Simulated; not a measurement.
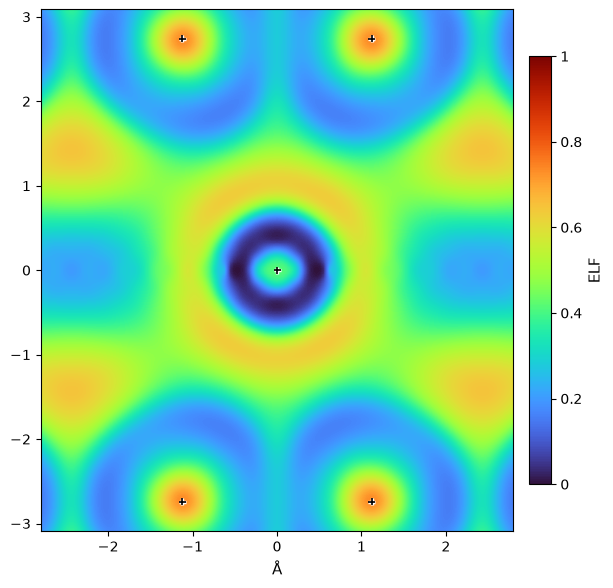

The ELF on a plane through atoms (crosses mark nuclei in the plane).

The calculation used an electronic-structure code, DFT PBE, scalar-relativistic, plane waves, PAW.

Candidates:
A. ZnSe, a = 5.73 Å, b = 5.73 Å, c = 5.73 Å, α = 90.00°, β = 90.00°, γ = 90.00°. Space group F-43m; a structure generated by program, which may or may not match a known phase.
B. SnO₂, a = 7.88 Å, b = 7.88 Å, c = 7.88 Å, α = 90.00°, β = 90.00°, γ = 90.00°. Space group F-43m; a structure generated by program, which may or may not match a known phase.
C. Al₃Ni₂, a = 3.88 Å, b = 3.88 Å, c = 4.90 Å, α = 90.00°, β = 90.00°, γ = 90.00°. Space group P4/mmm; a structure generated by program, which may or may not match a known phase; computed without spin polarisation.

Which system is this?

Candidate C: Al₃Ni₂ on the (110) plane of the conventional cell, which holds Al and Ni. Ni–Ni (2.24 Å): the ELF is about 0.30 at the midpoint (no localised pair shows between them).

Wall times: PBE cell relaxation (6 atoms), 35 s on one thread of Arm Neoverse V2; PBE single point (2 runs, 2 to 5 atoms), 25 s to 1.9 min each on one thread of Arm Neoverse V1. This isn't a like-for-like benchmark. The hosts were shared with other jobs. The program was a development build.
